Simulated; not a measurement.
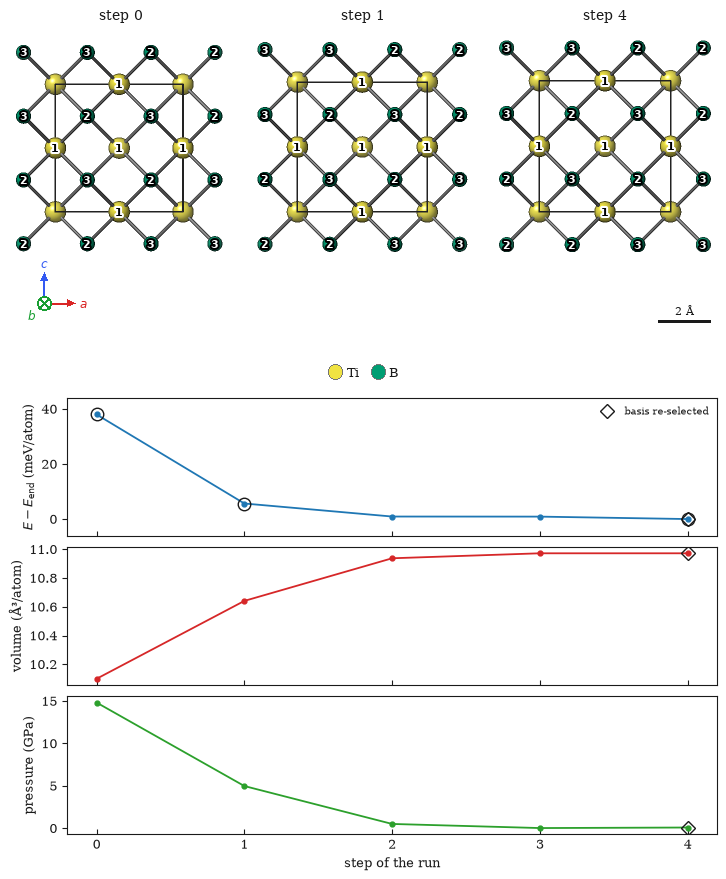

Frames of a relaxation of solid TiB2 (a generated structure, set up in Fm-3m) (coarse preliminary run), marked on the history of the run. Style: ball-and-stick. Shown: the conventional cell (4 times the calculation's cell), along the b axis. Lengths and directions refer to the drawn axes.

The calculation used DFT PBE, scalar-relativistic, plane waves, PAW.

Input
```yaml
crystal:
  lattice:
    - [0.0, 2.47433716, 2.47433716]
    - [2.47433716, 0.0, 2.47433716]
    - [2.47433716, 2.47433716, 0.0]
  atoms:
    - { symbol: Ti, position: [0.5, 0.5, 0.5] }
    - { symbol: B, position: [0.25, 0.25, 0.25] }
    - { symbol: B, position: [0.75, 0.75, 0.75] }
basis:
  ecutwfc: 420
kpoints:
  mp_grid: { grid: [6, 6, 6] }
hamiltonian:
  xc: pbe
scf:
  occupations: { method: gaussian, width: 0.1 }
  lower_state_search: "off"
output:
  forces: true
  stress: true
  eigenvalues: true
relax:
  adjacent_minimum: "off"
  f_tol: 0.04
  max_steps: 70
  cell: { stress_tol: 0.4 }
```

Run as
```bash
dft run input.yaml --threads 1 --pin off --max-ram 2560MiB --backend cpu --events-out ev --progress --plain --runs-dir out
```

> Describe the path.

No atom moves by more than 0.005 Å relative to the cell. Cell: a = b = c 4.949 → 5.087 Å (+2.8 %). Volume +8.6 %. Some distances before and after: Ti1–B2 2.143 → 2.203 Å. The space group stays Fm-3m (No. 225). Over 3 accepted moves (4 points after the start) the energy falls by 38.0 meV per atom. All forces vanish by symmetry, so only the cell relaxes. The pressure goes from 14.82 to 0.08 GPa. At 1 point the geometry stayed and the basis and grid were re-selected for the new cell (energy shift of 0.9 meV per atom at most each time). Energy changes below include the shifts from bases selected anew. From step 0 to 1: volume +5.4 %, energy −32.3 meV per atom. From step 1 to 4: volume +3.1 %, energy −5.7 meV per atom.

Cost: the PBE cell relaxation behind this (3 atoms in its input) took 5.3 s of wall time on one thread of Intel Xeon at 2.7 GHz, with a peak memory of 0.32 GiB. The host was shared with other jobs. The program was a development build.
